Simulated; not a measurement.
# Run report: CO₂, geometry relaxation (part 2 of 2)

The same run, continued: CO₂ (Fm-3m, 3 atoms in the cell); DFT, r2SCAN+rVV10, plane waves, PAW, no spin polarisation; cutoff 500 eV, 10×10×10 k-mesh, Fermi–Dirac smearing of 0.03 eV. The structure was built on a prototype by a generator. The geometry comes from this level: PBEsol.

### Output, continued
```
  k-point 0: bands = ["-15.7490", "-8.6288", "3.3773", "3.3773", "3.3773", "3.4486", "4.9885", "4.9885", "4.9885", "10.8924", "10.8924", "10.8924"]
  k-point 1: bands = ["-15.5975", "-8.7928", "2.0474", "3.2279", "3.2279", "3.4014", "5.0284", "5.0284", "6.3995", "10.9899", "11.0428", "11.0428"]
  k-point 2: bands = ["-15.1498", "-9.2899", "0.3962", "2.9223", "2.9223", "3.3817", "5.0278", "5.0278", "8.0129", "11.4783", "11.4814", "11.4814"]
  k-point 46: bands = ["-12.0646", "-11.3578", "-5.0037", "-0.8729", "2.1539", "4.3698", "8.0275", "8.1888", "8.3047", "12.8176", "13.1413", "13.5120"]
--- Relaxed structure (3 steps of the walk, 3 accepted, 1 SCFs on fresh bases) ---
  F+E_penalty+E_count = -1375.45215350 eV   max|allowed force component| = 1.234e-16 eV/Å   (the final SCF, on the basis selected at the relaxed cell)
  cell:  # Å, volume = 22.0138 Å³
    - [-2.668701102229065e-33, 2.2244461588671327, 2.2244461588671327]
    - [2.2244461588671327, 1.1209818472370297e-33, 2.2244461588671327]
    - [2.2244461588671327, 2.2244461588671327, -1.1910432126893443e-33]
  atoms:
    - { symbol: C, position: [6.413647112710549e-35, -5.266736099614074e-35, -5.236554230848377e-35] }
    - { symbol: O, position: [0.75, 0.75, 0.75] }
    - { symbol: O, position: [0.24999999999999997, 0.24999999999999997, 0.24999999999999997] }
```

### File rho_z.tsv
```
# z_ang	rho[e/angstrom^3]
# format = dft-planar-average/11
# lattice	-0.000000000	2.224446159	2.224446159
# lattice	2.224446159	0.000000000	2.224446159
# lattice	2.224446159	2.224446159	-0.000000000
# sites	3
# site	6	-0.000000000	0.000000000	0.000000000
# site	8	3.336669238	3.336669238	3.336669238
# site	8	1.112223079	1.112223079	1.112223079
0.000000	6.620755e-1
0.116513	6.809843e-1
0.233025	7.336612e-1
0.349538	8.072402e-1
0.466051	8.811721e-1
0.582563	9.334742e-1
0.699076	9.484218e-1
0.815589	9.201218e-1
0.932101	8.513035e-1
1.048614	7.509398e-1
1.165127	6.339009e-1
1.281639	5.207520e-1
1.398152	4.330358e-1
1.514665	3.859665e-1
1.631177	3.859665e-1
1.747690	4.330358e-1
1.864203	5.207520e-1
1.980715	6.339009e-1
2.097228	7.509398e-1
2.213741	8.513035e-1
2.330253	9.201218e-1
2.446766	9.484218e-1
2.563279	9.334742e-1
2.679791	8.811721e-1
2.796304	8.072402e-1
2.912817	7.336612e-1
3.029329	6.809843e-1
```

### File v_z.tsv
```
# z_ang	v_es[eV]	v_tot[eV]
# format = dft-planar-average/11
# xc	r2scan
# density_cutoff_ev	2500
# datasets	C=:simpson_from_first_knot:soft:shift=0	O=:simpson_from_first_knot:soft:shift=0
# lattice	-0.000000000	2.224446159	2.224446159
# lattice	2.224446159	0.000000000	2.224446159
# lattice	2.224446159	2.224446159	-0.000000000
# sites	3
# site	6	-0.000000000	0.000000000	0.000000000
# site	8	3.336669238	3.336669238	3.336669238
# site	8	1.112223079	1.112223079	1.112223079
0.000000	-1.801109e0	-1.623544e1
0.116513	-1.917712e0	-1.636299e1
0.233025	-1.991668e0	-1.641736e1
0.349538	-1.652981e0	-1.603291e1
0.466051	-9.628196e-1	-1.530329e1
0.582563	-5.488642e-2	-1.423014e1
0.699076	9.904132e-1	-1.282127e1
0.815589	2.064335e0	-1.127652e1
0.932101	3.178205e0	-9.631959e0
1.048614	4.411761e0	-7.840108e0
1.165127	5.743386e0	-5.984341e0
1.281639	7.068440e0	-4.168965e0
1.398152	8.364222e0	-2.442689e0
1.514665	9.286587e0	-1.263266e0
1.631177	9.286587e0	-1.263266e0
1.747690	8.364222e0	-2.442689e0
1.864203	7.068440e0	-4.168965e0
1.980715	5.743386e0	-5.984341e0
2.097228	4.411761e0	-7.840108e0
2.213741	3.178205e0	-9.631959e0
2.330253	2.064335e0	-1.127652e1
2.446766	9.904132e-1	-1.282127e1
2.563279	-5.488642e-2	-1.423014e1
2.679791	-9.628196e-1	-1.530329e1
2.796304	-1.652981e0	-1.603291e1
2.912817	-1.991668e0	-1.641736e1
3.029329	-1.917712e0	-1.636299e1
```

### Trajectory as extended XYZ (Å, eV, eV/Å), 4 frames, from step=1 to step=4
```
3
Lattice="0.0000 2.2157 2.2157 2.2157 0.0000 2.2157 2.2157 2.2157 0.0000" Properties=species:S:1:pos:R:3:forces:R:3 step=1 energy=-1375.45028 pressure_GPa=2.29
C     0.0000    0.0000    0.0000    0.0000   0.0000   0.0000
O     3.3235    3.3235    3.3235    0.0000   0.0000   0.0000
O     1.1078    1.1078    1.1078    0.0000   0.0000   0.0000
3
Lattice="0.0000 2.2203 2.2203 2.2203 0.0000 2.2203 2.2203 2.2203 0.0000" Properties=species:S:1:pos:R:3:forces:R:3 step=2 energy=-1375.45157 pressure_GPa=1.08
C     0.0000    0.0000    0.0000    0.0000   0.0000   0.0000
O     3.3304    3.3304    3.3304    0.0000   0.0000   0.0000
O     1.1101    1.1101    1.1101    0.0000   0.0000   0.0000
3
Lattice="0.0000 2.2244 2.2244 2.2244 0.0000 2.2244 2.2244 2.2244 0.0000" Properties=species:S:1:pos:R:3:forces:R:3 step=3 energy=-1375.45186 pressure_GPa=0.02
C     0.0000    0.0000    0.0000    0.0000   0.0000   0.0000
O     3.3367    3.3367    3.3367    0.0000   0.0000   0.0000
O     1.1122    1.1122    1.1122    0.0000   0.0000   0.0000
3
Lattice="0.0000 2.2244 2.2244 2.2244 0.0000 2.2244 2.2244 2.2244 0.0000" Properties=species:S:1:pos:R:3:forces:R:3 step=4 energy=-1375.45215 pressure_GPa=0.01
C     0.0000    0.0000    0.0000    0.0000   0.0000   0.0000
O     3.3367    3.3367    3.3367    0.0000   0.0000   0.0000
O     1.1122    1.1122    1.1122    0.0000   0.0000   0.0000
```

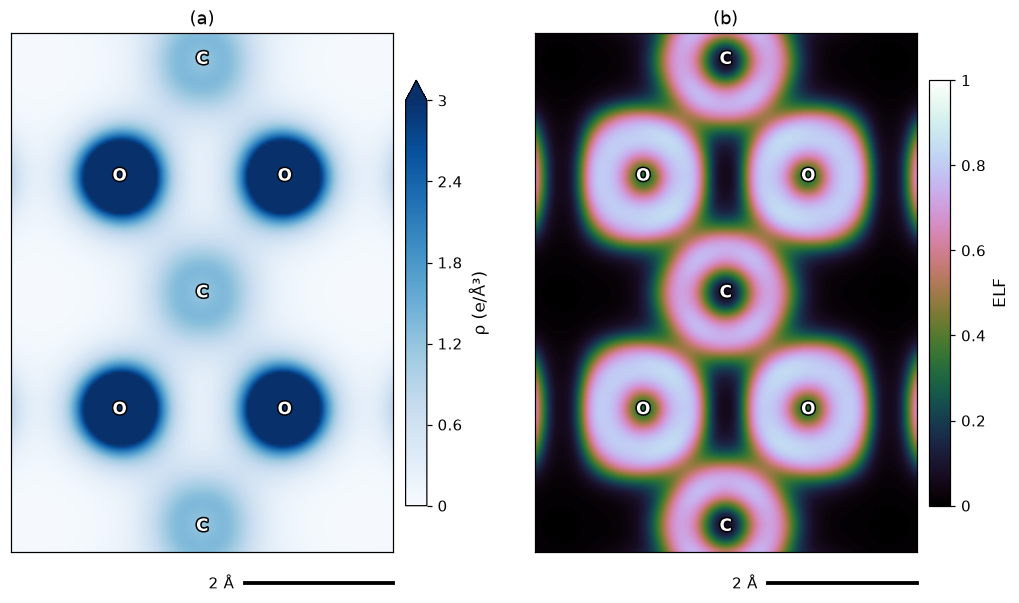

Fig. 1: (a) valence electron density; (b) ELF on the (101) plane of the conventional cell. Away from the nuclei the density in this plane falls to 0.02 e/Å³ at its lowest. The fields are those of the smooth PAW valence density.

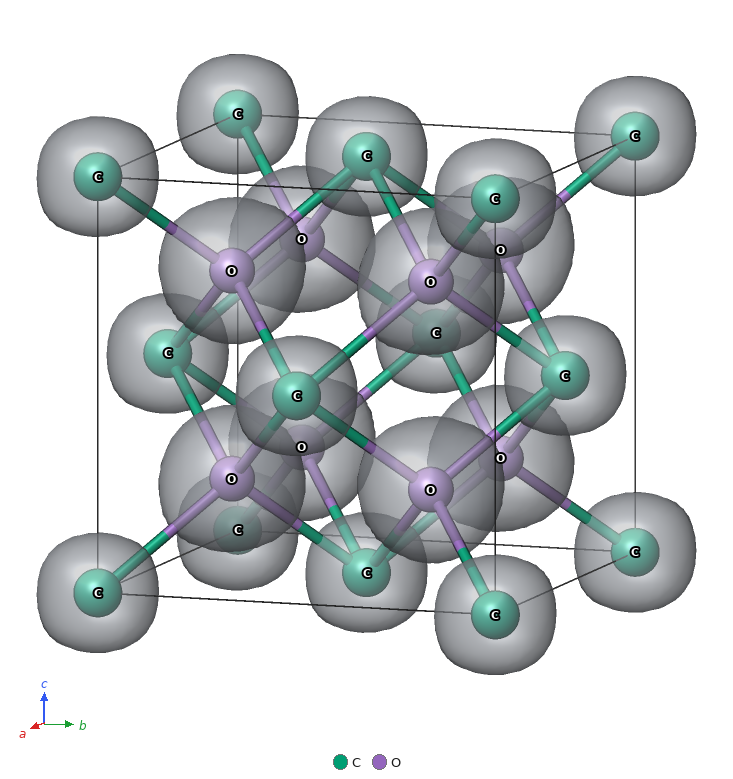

Fig. 2: Isosurface of the valence pseudo-density at 0.8 e/Å³ (grey), seen slightly off an axis. Sticks mark near contacts. The outline is the cell set on symmetry axes. At this value the density breaks into separate islands; it holds about 65 % of the electrons treated as valence. It is pinched off along the C–O (1.93 Å) contacts. On the grid the lowest density along these lines, outside the cores, is 0.62 e/Å³ (C–O, 1.93 Å).

This output came from the following input.

### Input
```yaml
crystal:
  lattice:
    - [0.0, 2.215653644, 2.215653644]
    - [2.215653644, 0.0, 2.215653644]
    - [2.215653644, 2.215653644, 0.0]
  atoms:
    - { symbol: C, position: [0.0, 0.0, 0.0] }
    - { symbol: O, position: [0.75, 0.75, 0.75] }
    - { symbol: O, position: [0.25, 0.25, 0.25] }
kpoints:
  mp_grid: { grid: [10, 10, 10] }
hamiltonian:
  xc: r2scan
  dispersion: rvv10
scf:
  occupations: { method: fermi_dirac, width: 0.03 }
relax:
  f_tol: 0.01
  cell: {}
  max_steps: 120
output:
  write_density: true
  write_potential: true
  elf: true
  volumetric_format: npy
```

Run as:
```bash
dft run input.yaml --threads 2 --pin off --max-ram 2211MiB --backend cpu --events-out ev --progress --plain --runs-dir out
```

### Summary

```json
{"quantity": "outcome", "value": "converged"}
{"quantity": "space group (tolerance 0.01 Å)", "value": "Fm-3m (225)"}
{"quantity": "electrons treated", "value": "16"}
{"quantity": "free energy", "value": "−1375.4522 eV"}
{"quantity": "Fermi energy", "value": "7.937 eV"}
{"quantity": "band gap", "value": "none (metallic)"}
{"quantity": "pressure", "value": "0.01 GPa"}
{"quantity": "final volume", "value": "22.01 Å³"}
{"quantity": "largest force (length of the vector) at the end", "value": "under 0.001 eV/Å"}
{"quantity": "final cell", "value": "a = 3.146 Å, b = 3.146 Å, c = 3.146 Å, α = 60.00°, β = 60.00°, γ = 60.00°"}
{"quantity": "hardware", "value": "2 threads of Intel Xeon (Sapphire Rapids), 32 GiB of memory available, shared host"}
{"quantity": "wall time", "value": "8 s (CPU time 15 s)"}
{"quantity": "peak memory", "value": "0.46 GiB"}
```
